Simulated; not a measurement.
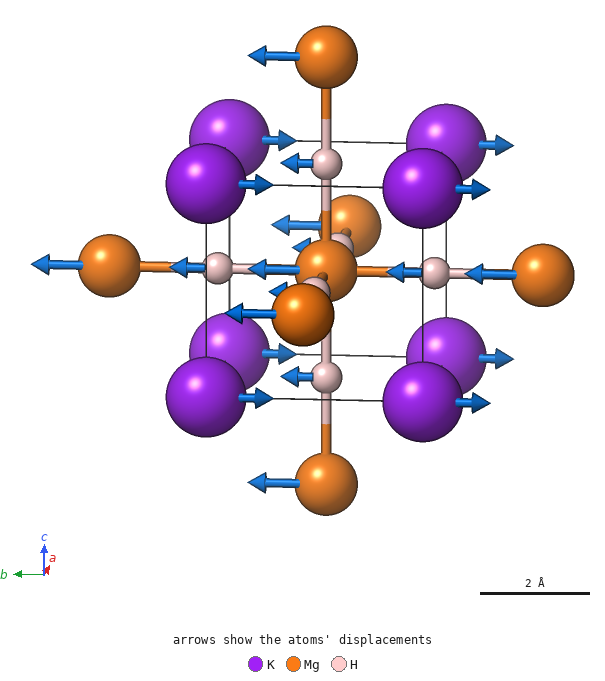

One vibrational mode of solid KMgH3 (a generated structure) at the zone centre. The blue arrows are the displacements of the atoms (eigenvector over the root of the mass), of arbitrary overall length and sign. The picture is a ball-and-stick view of the cell of the calculation, seen from a free direction. Only the shorter bonds are drawn.

These are results of DFT PBE, scalar-relativistic, plane waves, PAW, not measurements. (plane-wave cutoff 420 eV; k-point mesh 8 × 8 × 8; occupations fixed; no spin polarisation)

Frequencies are those without the non-analytic (LO–TO) term.

**Give the symmetry, activity and frequency of this mode.**

This is the T₁u mode (triply degenerate; one member of the set is drawn) at 181 cm⁻¹, the lowest optical level, infrared-active by symmetry. The Mg and H sublattices move against the K sublattice, along b; the kinetic energy is shared as Mg 56 %, K 41 %, H 3 %. Its infrared intensity is 0.65 (D/Å)²/amu for the set.

Time and hardware: the PBE phonon run behind this took 2.3 min on one thread of Intel Xeon 6975P-C (Granite Rapids), with a peak memory of 0.91 GiB. The host was shared, and the program was a development build.
